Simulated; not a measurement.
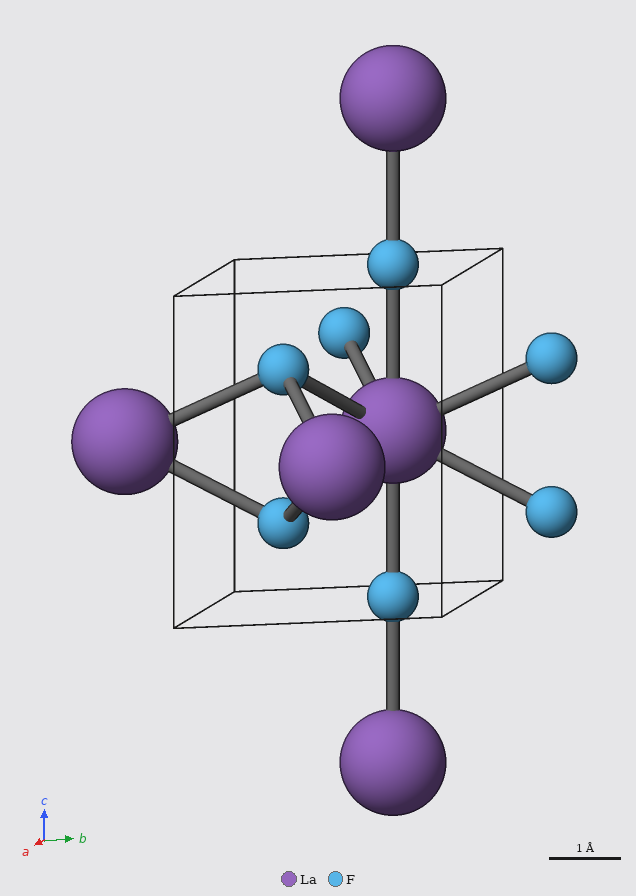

Crystal structure, ball-and-stick style, seen slightly off an axis. Lines trace the edges of the conventional unit cell. Outside the box, the atoms bonded to those within are drawn. Cell: a = 3.98 Å, b = 3.98 Å, c = 4.74 Å, α = 90.00°, β = 90.00°, γ = 120.00°.

The cell started as a structure type filled with these elements by a generator (whether the compound takes this form wasn't checked). Earlier steps of the study may have refined or changed the cell and positions. It went into a calculation with the program.

> Explain the picture.

The structure is one of LaF$_{3}$. Space group: P-6m2 (No. 187). Lattice: primitive hexagonal. The cell holds 4 atoms (1 La, 3 F), Z = 1. About every La there are eight F at about 2.4 to 2.5 Å. F takes two kinds of site: 1c with two La in a linear arrangement at about 2.4 Å; 2i with three La in a trigonal pyramidal arrangement at about 2.5 Å. The bonds build a three-dimensional framework.

The numbers come from an electronic-structure code, DFT PBE, scalar-relativistic, plane waves, PAW, using a 420 eV plane-wave basis, the zone sampled with 9×9×6 points, Gaussian smearing of 0.02 eV, no spin polarisation.

> Does it come out as a metal, or with a gap?

A semiconductor at this level, with a gap of 2.82 eV, direct.

> List the Bader charges.

La +2.24 e; F -0.75 e.

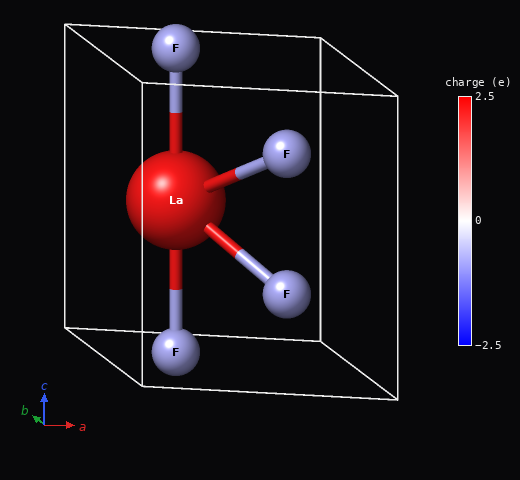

The atoms coloured by those charges. The run's cell of 4 atoms is drawn.

> Does the calculation find this structure at rest?

Yes. All forces vanish to within 0.01 eV/Å. The pressure is 0.0 GPa, close to zero.

Cost: the PBE single point behind this (4 atoms in its input) took 54 s of wall time on one thread of AMD EPYC 7R43 (Zen 3), with a peak memory of 0.46 GiB. The command was `dft run input.yaml --threads 1 --pin off --max-ram 2560MiB --backend cpu --events-out ev --progress --plain --runs-dir out`. The host was shared, so the time is rough. The program was a development build.
